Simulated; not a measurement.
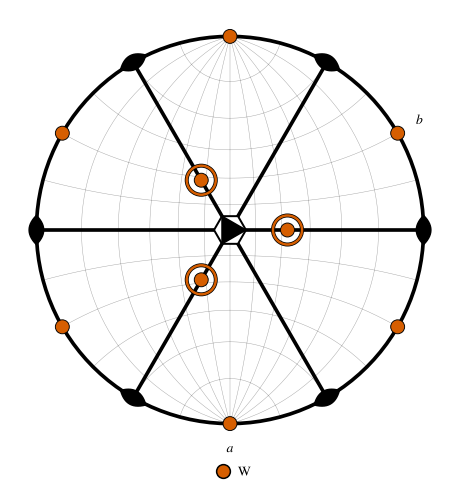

Crystal: W, the geometry relaxed at fixed volume with DFT PBE, spin-orbit coupling, plane waves, PAW; the starting structure was generated, so it need not be a known form of this composition. Directions from one tungsten atom at (1/3, 2/3, 3/4) to its bonded neighbours, in stereographic projection down c (filled: above the plane of the page or in it, open: below). All values are computed from the atomic coordinates in the standard setting (tolerance 0.002 Å).

Neighbours are counted up to 3.11 Å for W. The symmetry elements of the site are drawn in: heavy lines are mirror planes (a heavy rim: a mirror in the plane of the page); lens, triangle, square and hexagon are 2-, 3-, 4- and 6-fold axes, a lens in an open square is −4, a triangle in an open hexagon −6; thin dashed diameters join the ends of axes that lie in the page; a small open circle marks inversion.

```yaml
crystal:
  lattice:
    - [2.77817, 0.00000, 0.00000]
    - [-1.38908, 2.40596, 0.00000]
    - [0.00000, 0.00000, 4.92443]
  atoms:
    - { symbol: W, position: [0.33333, 0.66667, 0.75000] }
    - { symbol: W, position: [0.66667, 0.33333, 0.25000] }
```

**How many neighbours are there, and at what angles?**

12: 6 W at 2.78 Å, 6 W at 2.94 Å. Angles between bonds: 56° (6×), 60° (6×), 62° (12×), 90° (12×), 114° (3×), 118° (12×), 120° (6×), 148° (6×), 180° (3×).

**What is the site's symmetry in the crystal?**

Point group -6m2 (D3h), order 12: one −6 axis, three twofold axes, four mirror planes. In No. 194, P6_3/mmc this is Wyckoff position 2d.

Timing: the PBE fixed-volume relaxation with spin-orbit coupling behind this (2 atoms in its input) needed 38 s of wall time on 4 threads (processor not recorded). The program was a development build.
